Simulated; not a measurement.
# Band-structure calculation of Cu

- system: Cu (1 atom in the cell)
- method: DFT PBEsol, scalar-relativistic, plane waves, PAW, no spin polarisation

The structure was made by a generator, so it may or may not be a known phase.

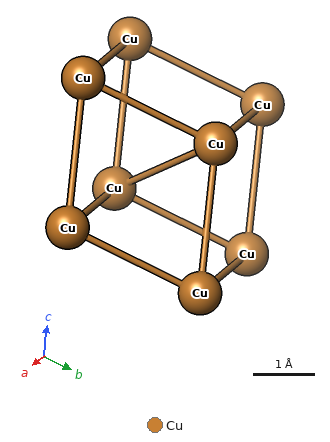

*The structure (ball-and-stick view of the cell of the calculation, seen slightly off an axis). An atom can appear more than once, as a periodic image.*

Near neighbours in the periodic cell (some may lie outside the picture): Cu has 8 Cu at 2.50 Å.

## Input file
```yaml
crystal:
  lattice:
    - [-1.4422942376, 1.4422942376, 1.4422942376]
    - [1.4422942376, -1.4422942376, 1.4422942376]
    - [1.4422942376, 1.4422942376, -1.4422942376]
  atoms:
    - { symbol: Cu, position: [0.0, 0.0, 0.0] }
basis:
  ecutwfc: 420
kpoints:
  mp_grid: { grid: [26, 26, 26] }
  band_path:
    path:
      - [[0.0, 0.0, 0.0], [0.5, -0.5, 0.5], [0.0, 0.0, 0.5], [0.0, 0.0, 0.0], [0.25, 0.25, 0.25], [0.5, -0.5, 0.5]]
      - [[0.25, 0.25, 0.25], [0.0, 0.0, 0.5]]
    npoints: 14
hamiltonian:
  xc: pbesol
scf:
  occupations: { method: gaussian, width: 0.1 }
  n_extra_bands: 6
output:
  forces: true
  stress: true
  eigenvalues: true
  populations: true
  dos: { projected: true, de: 0.02, nscf_kmesh: { grid: [32, 32, 32] } }
  bader: true
  write_density: true
  write_potential: true
  elf: true
  volumetric_format: npy
```

Launched with:
```bash
dft run input.yaml --threads 1 --pin off --max-ram 2560MiB --backend cpu --events-out ev --progress --plain --runs-dir out
```

## What the program printed
```
scf.n_extra_bands = 6 over 10 filled bands (N_el = 19.0): the run solves 16 bands
Engine: dft, aarch64-unknown-linux-gnu
Pseudopotentials: kind: paw
Pseudopotential: Cu, paw, valence charge 19, recommended cutoff 420 eV (normal), Cu.paw
Functional definition: PBEsol
  exchange = pbesol_x
  correlation = pbesol_c
Crystal: 1 atoms, lattice volume = 12.001 Å³
Basis set: ecut = 420 eV, 225 PW (Γ), exchange–correlation on 36×36×36 points (8 copies of the dense FFT grid, shifted against one another)
Bands: 16, of which v1, the nominal top of the filled ones, is band 10 counted from 1 (9 counted from 0)
Symmetry: 48 space group operations
Space group: Im-3m (ITA 229), of the structure as read, at distance tolerance 2.3e-5 Å
k-points: 511 of 17576
Non-local potential: Cu, projectors of the file, l = 0: 3, l = 1: 2, l = 2: 3, l = 3: 1
PAW form: soft (Blöchl's): semilocal exchange-correlation on the pseudo side does not see the compensation charge
PAW frozen core: Cu, regenerated for the run's functional, and the local potential with it (the file was generated under x = pbe(κ = 0.804, μ = 0.2195149727645171), c = pbe(β = 0.06672455060314922))
PAW one-centre angular grid: Cu, 590 points (default); XC on 64 Gauss nodes
Initial density: superposition of atomic densities (neutral atoms: chi_scale 0, normalization atom), corrected by the library's trained network
Initial wavefunctions: pseudopotential atomic-orbital guess
Functional: x = pbesol(κ = 0.804, μ = 0.12345679012345678), c = pbesol(β = 0.046)
SCF iter   1: F=—  HF=-6588.723949 eV  |F-HF|=—  |Δ(HF+E_count)|=         —  Δρ=2.17e-2  dr2=2.98e-2  ethr=1.77e-3  ⟨swp⟩=5.4  Hψ=40280  notcnv=0  defer=104
preconditioner: auto → none  [metal: Δε(μ)=0.009 eV  Ē_g=21.360 eV  σ=0.100 eV  W_gap=0.05  n_scr=0 (ndim 8)  ℏωp=35.6 eV  f_vac=0.000  D(μ)=0.47/eV (n_scr^D=0)]
SCF iter   2: F=—  HF=-6588.717158 eV  |F-HF|=—  |Δ(HF+E_count)|=   6.79e-3  Δρ=8.00e-4  dr2=1.64e-5  ethr=1.57e-4  ⟨swp⟩=2.1  Hψ=14950  notcnv=0  defer=799
SCF iter   3: F=—  HF=-6588.717186 eV  |F-HF|=—  |Δ(HF+E_count)|=   2.76e-5  Δρ=9.77e-4  dr2=4.85e-5  ethr=8.63e-8  ⟨swp⟩=2.0  Hψ=12145  notcnv=0  defer=799
SCF iter   4: F=—  HF=-6588.717215 eV  |F-HF|=—  |Δ(HF+E_count)|=   2.91e-5  Δρ=1.36e-4  dr2=9.14e-7  ethr=8.63e-8  ⟨swp⟩=2.0  Hψ=9924  notcnv=0  defer=799
iter 5 did not close the SCF: its close was put off for the readings that it lacked (scf_convergence_deferred on its scf_iter line)
SCF iter   5: F=-6588.717215 eV  HF=-6588.717215 eV  |F-HF|=1.60e-9  |Δ(HF+E_count)|=   3.62e-7  Δρ=7.66e-6  dr2=2.66e-9  ethr=4.81e-9  ⟨swp⟩=1.0  Hψ=7264  notcnv=0  defer=799
SCF iter   6: F=-6588.717215 eV  HF=-6588.717215 eV  |F-HF|=0.00e0  |Δ(HF+E_count)|=   2.05e-9  Δρ=1.81e-7  dr2=1.54e-12  ethr=1.40e-11  ⟨swp⟩=7.7  Hψ=43989  notcnv=0
SCF 1 converged in 6 iterations: F = -6588.717215 eV  dr2 = 1.54e-12
  greatest PAW one-centre occupation: 1.000 electrons in one spin orbital (limit 2), on the Cu atom at site 0 (counted from 0), in its partial waves of l = 0
```

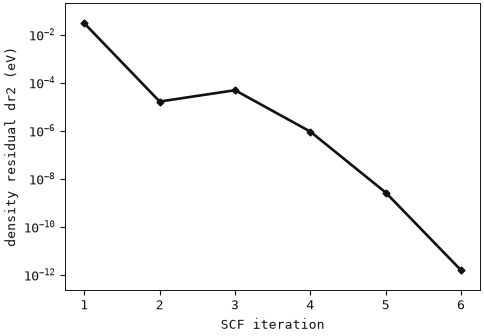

*Convergence of the self-consistent field: density residual dr2 against the SCF iteration.*

The residual comes down, with one marked jump up, by a factor of about 3, at step 3.

```
NSCF: frozen V_eff on 86 k-points
NSCF: frozen V_eff on 897 k-points
SCF converged after 6 iterations
Free energy (F): -6588.717215 eV
Harris-Foulkes:  -6588.717215 eV  (|F-HF|=0.00e0)
Internal energy: -6588.714813 eV  (E = F + TS)
E sigma→0 (E₀):  -6588.716014 eV
Entropy (-TS):   -0.002402 eV (-2.402 meV/atom)
Fermi energy:    16.240104 eV
--- Per-component energies (eV) ---
  E_band       = -366.920040
  E_kinetic    = 299.844828
  E_local      = -4078.643726  (includes V_loc(G=0)·N_el)
  E_nonlocal   = 391.883652
  E_hartree    = 1792.571053
  E_xc         = -88.810099
  E_vxc        = -115.101202  (∫ρ·V_xc dr)
  E_paw        = -1626.664013  (= ΣΔE_a)
  E_vpaw       = -450.046085  (= ΣTr[D̂ρ^β])
  E_aug_tail   = 0.000284  (compensation charges beyond the density's cutoff)
  E_ewald      = -3279.102993
  E_core_change = 0.206202  (= ΣΔE_core)
  E_smearing   = -0.002402  (= −TS)
  E_closure    = -0.000000  (closes the sum)
  Σ components = -6588.717215   (vs F -6588.717215, Δ=0.00e0)
--- Forces (eV/Å), atoms counted from 1 ---
  atom   1  Cu    -0.00000000    -0.00000000    -0.00000000
  max |Σ_I F_I| component: 9.24e-32 eV/Å
--- Stress (GPa, compression-positive) ---
       -8.011963      -0.000000       0.000000
       -0.000000      -8.011963      -0.000000
        0.000000      -0.000000      -8.011963
  P = ⅓ Tr σ = -8.0120 GPa (-80.120 kbar)
--- Band table (eV; the first three rows and the last of 511) ---
  k-point 0: bands = ["-95.9772", "-53.4415", "-53.4415", "-53.4415", "6.9241", "13.2074", "13.2074", "13.2074", "14.2189", "14.2189", "41.1351", "41.1351", "41.1351", "43.9758", "43.9758", "43.9758"]
  k-point 1: bands = ["-95.9770", "-53.4431", "-53.4421", "-53.4415", "6.9807", "13.1967", "13.2071", "13.2291", "14.2082", "14.2197", "40.4098", "40.9673", "40.9738", "43.1621", "43.1633", "43.3214"]
  k-point 2: bands = ["-95.9764", "-53.4477", "-53.4438", "-53.4415", "7.1495", "13.1655", "13.2050", "13.2937", "14.1789", "14.2222", "38.7090", "40.3914", "40.5577", "41.9117", "42.4424", "42.9167"]
  k-point 510: bands = ["-95.9517", "-53.5222", "-53.5222", "-53.5222", "11.7061", "11.7061", "14.7690", "14.7690", "14.7690", "24.2715", "24.2715", "24.2715", "29.7169", "29.7169", "31.7246", "54.8256"]
--- Löwdin populations: 1 site ---
  site symbol       q [e]
     0     Cu     18.8301
  spilling = 0.008941 (of n_electrons = 19.000000)
--- Bader charges: 1 site ---
  site symbol  charge [e]  shift [e]
     0     Cu      0.0000     0.0000
  estimated error of the sums over rays = 2.1e-7 e
```

## File bader_charges.tsv
```
# site	symbol	x_ang	y_ang	z_ang	partial_charge_e	electrons	volume_ang3	relative_density_drop	shared_charge_e	partial_wave_shift_e
# quadrature_error_electrons = 2.1e-7
0	Cu	0.0000	0.0000	0.0000	0.00000	29.00000	12.00	-	0.00000	0.00000
```

## File populations.tsv
```
# site	symbol	l	j	q
# orbitals = lowdin
# n_electrons = 19.000000
# spilling = 0.008941
0	Cu	0_3S	-	1.996358
0	Cu	0_4S	-	1.042662
0	Cu	1_3P	-	5.999118
0	Cu	2_3D	-	9.791975
```

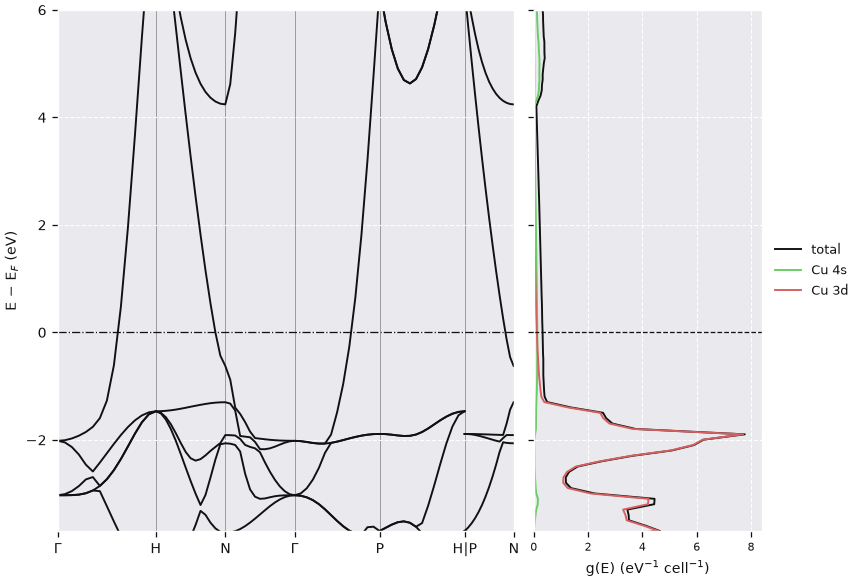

*Band structure along Γ–H–N–Γ–P–H|P–N and density of states (projected on Löwdin-orthogonalised atomic shells), with energies from the Fermi level.*

Bands cross the Fermi level: a metal at this level of theory.

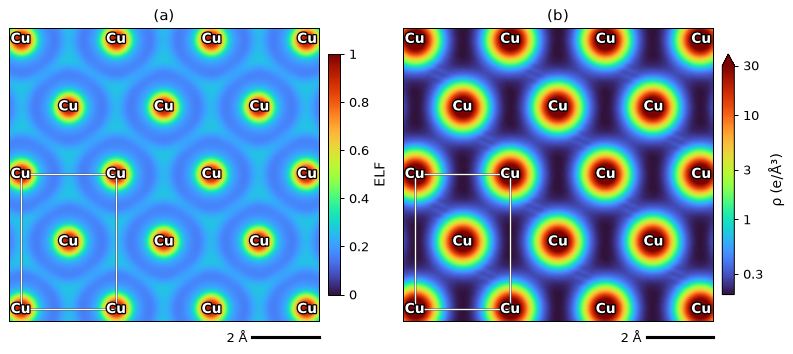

*(a) ELF; (b) valence pseudo-density on the (11̄0) plane of the conventional cell.*

The section cuts through Cu sites. Cu–Cu (2.50 Å): ρ is about 0.29 e/Å³ halfway; the ELF is about 0.20 at the midpoint; no shared electron pair. Away from the nuclei the density in this plane falls to 0.19 e/Å³ at its lowest. The strong features right at Cu lie inside the PAW spheres (semicore, d or f shells) and say nothing about bonding. The fields are those of the smooth PAW valence density.

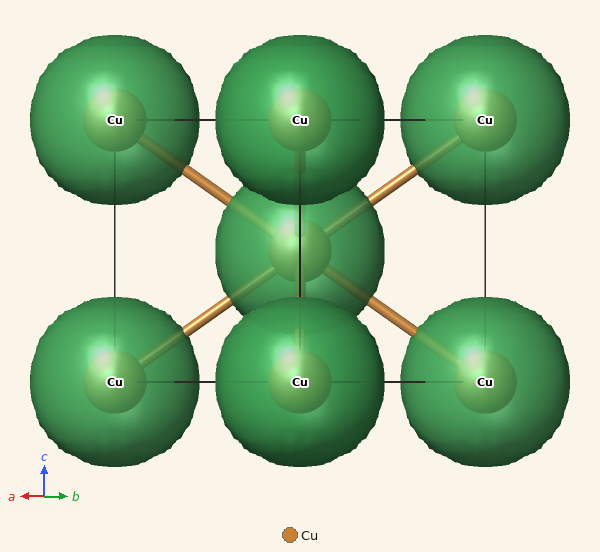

*Isosurface of the valence electron density at 0.5 e/Å³ (green), seen along [110]. Sticks mark near contacts. The outline is the cell set on symmetry axes.*

At this value the density breaks into separate islands; it holds about 90 % of the electrons treated as valence (semicore included). It is pinched off along the Cu–Cu (2.50 Å) contacts. On the grid the lowest density along these lines, outside the cores, is 0.29 e/Å³ (Cu–Cu, 2.50 Å).

## Key numbers

| quantity | value |
| --- | --- |
| outcome | converged |
| space group (tolerance 0.01 Å) | Im-3m (229) |
| electrons treated | 19 |
| free energy | −6588.7172 eV |
| Fermi energy | 16.240 eV |
| gap on the k-point mesh | none (metallic) |
| pressure | −8.01 GPa |
| largest force (length of the vector) | under 0.001 eV/Å |
| hardware | 1 thread of Arm Neoverse N1, 54 GiB of memory available, shared host |
| wall time | 37 s |
| peak memory | 0.36 GiB |

## Remarks

The cell is under a tension of 8.0 GPa at this level, so it is not at its volume of zero pressure.
